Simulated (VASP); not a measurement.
**GaAs: density, localisation and related maps**

```yaml
crystal:
  lattice:
    - [3.32867, 0.00000, 0.00000]
    - [0.00000, 3.32867, 0.00000]
    - [0.00000, 0.00000, 3.32867]
  atoms:
    - { symbol: Ga, position: [0.00000, 0.00000, 0.00000] }
    - { symbol: As, position: [0.50000, 0.50000, 0.50000] }
```

Space group Pm-3m; a generated structure, not necessarily the stable one; computed pressure about 3 GPa in this cell.

Level of theory: VASP 6.6.1, Kohn-Sham DFT of a periodic cell, PBE, VASP PAW PBE potentials, recommended.

Core electrons are frozen (PAW), and the valence fields are smoothed inside the atomic spheres.

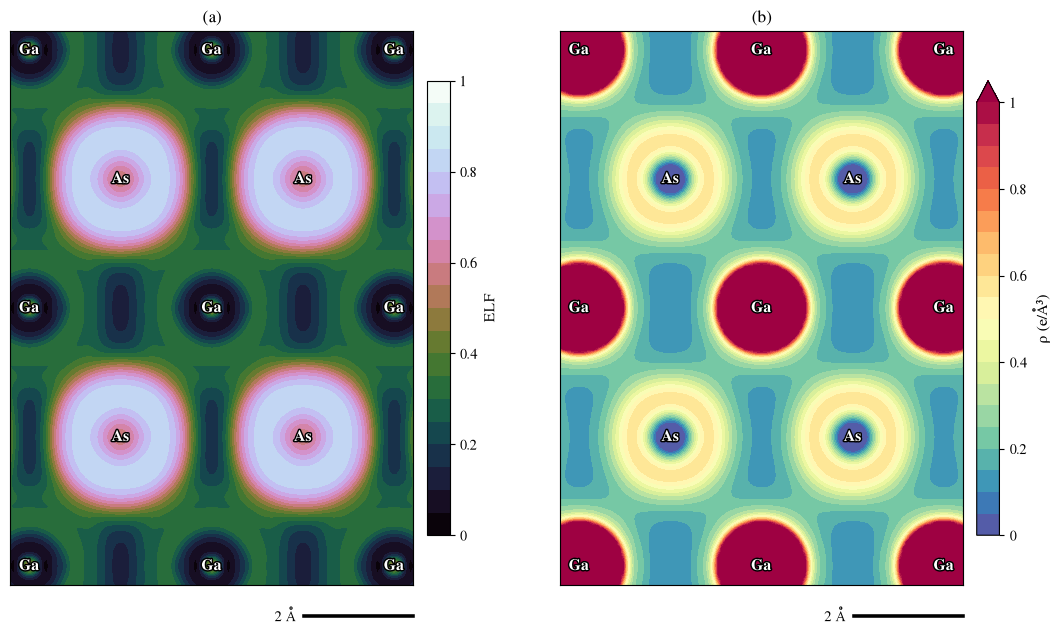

Figure 1. (a) ELF; (b) valence electron density on the (101̄) plane of the conventional cell.

**What do the fields say about this system?**

- The plane passes through Ga and As nuclei.
- Ga–As (2.88 Å): the density is about 0.22 e/Å³ at the midpoint; the ELF is about 0.45 at the midpoint and 0.30 at its lowest between the atoms.
- Between the atoms the lowest density in this plane is 0.1 e/Å³.

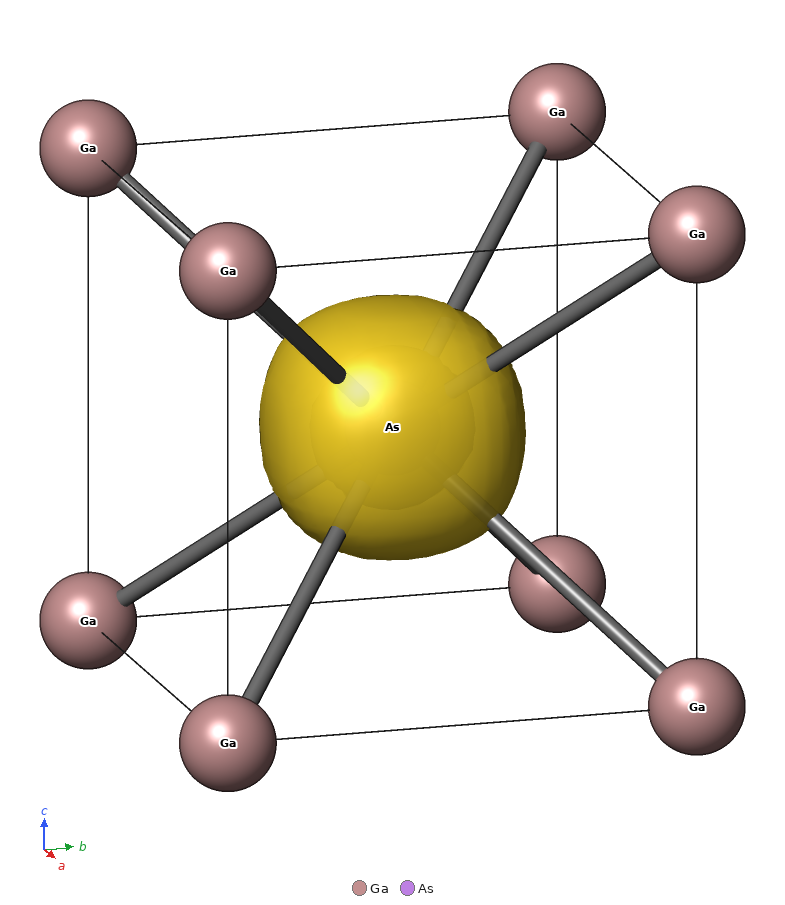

Figure 2. Isosurface of the electron localisation function at 0.8 (yellow), seen slightly off an axis. Only the valence region is drawn (cores and ρ < 0.01 e/Å³ removed). Sticks mark near contacts.

**Identify the bonds, lone pairs and shells in this picture.**

At this value the surface marks out one region wrapped around As (its valence shell), counted in one cell of 2 atoms. Any copies at cell faces, edges or corners count once.

Timing: the PBE single point behind this (2 atoms in its input) took 17 s (wall time) on one MPI rank of Intel Xeon Platinum 8488C (Sapphire Rapids). The command was `mpirun -np 1 vasp_std > vasp.out`. The host was shared with other jobs.
